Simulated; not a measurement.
# Calculations on Ge$_{64}$Mg

## 1. Relaxation

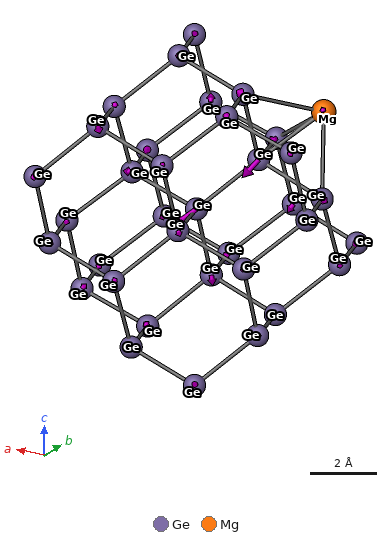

This is a relaxation of a defect cell of composition Ge64Mg (cell charge +1). The starting structure is drawn; purple arrows show the displacements, magnified 5 times.

The picture is a ball-and-stick view of the atoms within 5.8 Å of the atom that moves most (axes of the cell of the calculation (origin shifted)), seen from a free direction.

The calculation used DFT, PBEsol, PAW, plane waves. Set-up: plane-wave cutoff 420 eV; k-point mesh 1 × 1 × 1; mesh shifted by (0.25, 0.25, 0.25); collinear spin; atoms relaxed in a fixed cell; force threshold 0.03 eV/Å; at most 80 steps.

Question: Atoms of which element are displaced furthest, and by how much?

Answer: Germanium: up to 0.18 Å, against 0.04 Å for magnesium.

Question: What happened in the run?

Answer: The atom that moves furthest is a Ge atom (0.18 Å along [2 −1 −2]). By element the largest moves are Ge 0.18 Å, Mg 0.04 Å. The cell stays as it was. Near-neighbour distances that change, for instance: Ge–Mg 2.446 → 2.606 Å, Ge–Ge 2.407 → 2.549 Å, Ge–Ge 2.517 → 2.442 Å, Ge–Ge 2.460 → 2.533 Å. Among the angles between lasting bonds that change: Ge–Ge–Ge 110.7° → 105.2°, Ge–Ge–Ge 112.1° → 106.6°, Ge–Ge–Ge 107.0° → 112.2°. After 3 geometry steps the energy has fallen by 1.057 eV per cell of the calculation. The largest force component goes from 1.5 to 0.018 eV/Å. Cost: 11 s on 1 × NVIDIA GB300 Max-Q with 8 threads of Arm Neoverse-V2, peak memory 2.4 GiB.

Limits of the set-up: the cell is charged, on a uniform background, and energies carry no finite-size correction.

## 2. Relaxation

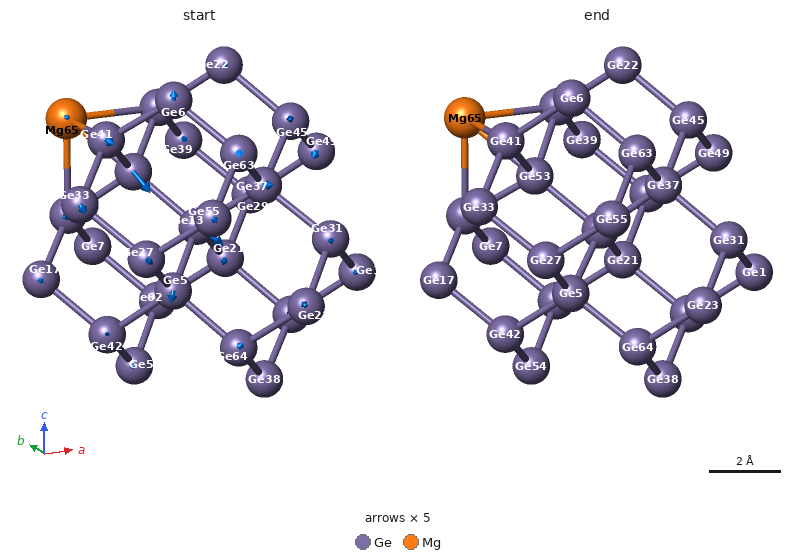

The structure of a defect cell of composition Ge$_{64}$Mg before (left) and after (right) a relaxation, at one scale. The blue arrows give the displacements, magnified 5 times.

A ball-and-stick model of the atoms within 5.0 Å of the atom that moves most (axes of the cell of the calculation (origin shifted)), seen slightly off an axis.

Method: DFT, PBEsol, PAW, plane waves. Settings: plane-wave cutoff 420 eV; k-point mesh 1 × 1 × 1; mesh shifted by (0.25, 0.25, 0.25); no spin polarisation; atoms relaxed in a fixed cell; force threshold 0.03 eV/Å; at most 80 steps.

### Describe what moved and what it gained.

Over 3 geometry steps the energy falls by 1.092 eV per cell of the calculation. Largest force component: 1.4 eV/Å at the start, 0.028 eV/Å at the end. A Ge atom moves most: 0.19 Å roughly along [2 −1 −2]. By element the largest moves are Ge 0.19 Å, Mg 0.03 Å. The cell stays as it was. Some distances before and after: Ge–Mg 2.446 → 2.612 Å, Ge–Ge 2.407 → 2.560 Å, Ge–Ge 2.517 → 2.437 Å, Ge–Ge 2.460 → 2.532 Å. Bond angles that change, for instance: Ge–Ge–Ge 112.1° → 106.2°, Ge–Ge–Ge 107.0° → 112.6°, Ge–Ge–Ge 110.7° → 105.1°. Cost: 8.2 s on 1 × NVIDIA GB300 Max-Q with 8 threads of Arm Neoverse-V2, peak memory 2.3 GiB.

## 3. Defect

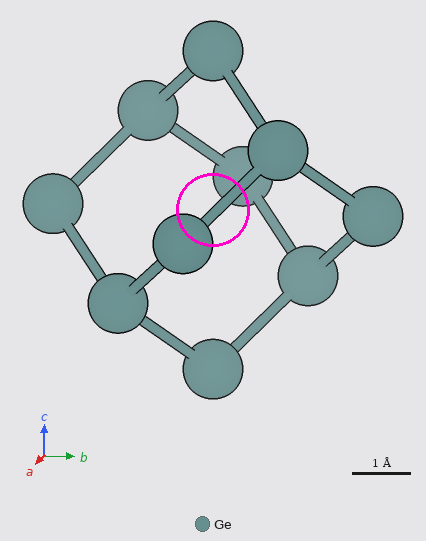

Perfect Ge. Style: ball-and-stick. Shown: the atoms within 3.3 Å of one point, slightly off an axis.

All numbers below come from an electronic-structure code, DFT, PBEsol, PAW, plane waves. (plane-wave cutoff 420 eV; k-point mesh 1 × 1 × 1; mesh shifted by (0.25, 0.25, 0.25); collinear spin) Fermi-Dirac smearing of 0.01 eV. A uniform background neutralises the charged cell. The axes drawn are those of the host's conventional cell.

An extra magnesium atom is put between the host's atoms (an interstitial) at the ringed place, in charge state +1. The supercell has 64 sites, and the atoms are relaxed at the host's cell.

How do the neighbours respond?

The Mg atom starts at a place that has, in the undisturbed host, about 10 Ge at 2.45 to 2.84 Å around it and ends with 10 Ge at 2.61 to 2.89 Å. Of the host's atoms, a germanium atom moves furthest from its site, by 0.16 Å. The cell's net moment is 0.76 μB.

The relaxed defect, seen from the same direction:

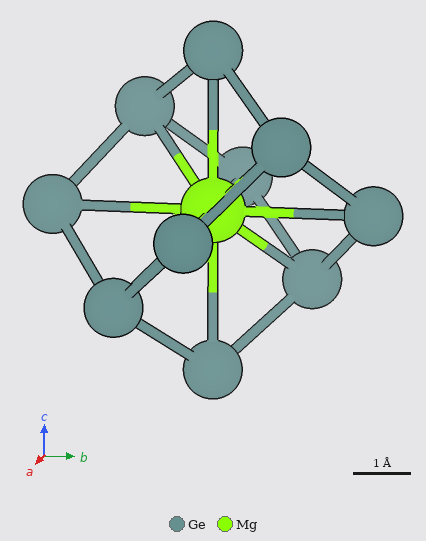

Limits of the set-up: the cell is charged, on a uniform background, and energies carry no finite-size correction.
